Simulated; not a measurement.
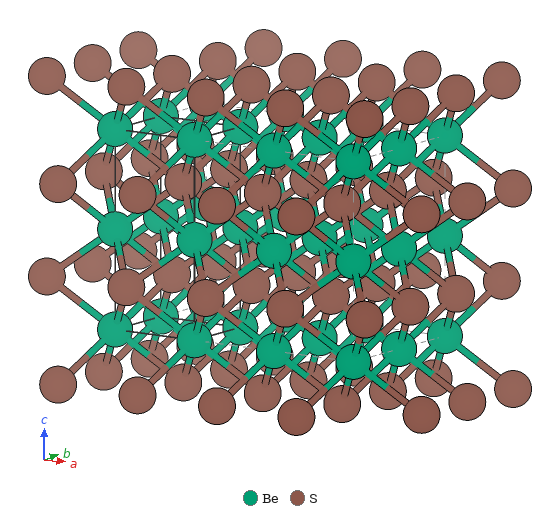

BeS (space group P6_3/mmc, No. 194): the input geometry of an electronic-structure calculation (not necessarily at equilibrium); the starting structure was generated, so it need not be a known form of this composition.

Bonds are taken as Be–S below 2.6 Å; no other contact counts. The graph is simplified in the usual way: terminal and isolated atoms are pruned, two-connected atoms become edges.

> What kind of net remains, and which atoms are its nodes?

A binodal (6,6)-connected, three-periodic net: S is a 6-connected node; Be is a 6-connected node, in the ratio 1:1.

> Does the net have a name?

It is the nia net, known from NiAs.

> Is the net interpenetrated?

It is a single net, without interpenetration.

> How many nodes does the smallest cycle have?

Four.

> Give the first six terms of the coordination sequence (nodes one, two, three … edges away).

S: 6, 18, 42, 74, 114, 162; Be: 6, 20, 42, 74, 114, 164.

Run time: the run behind this (4 atoms in its input) needed 22 s of wall time on 2 threads of Arm Neoverse V2, with a peak memory of 0.32 GiB. The host was shared, and the program was a development build.
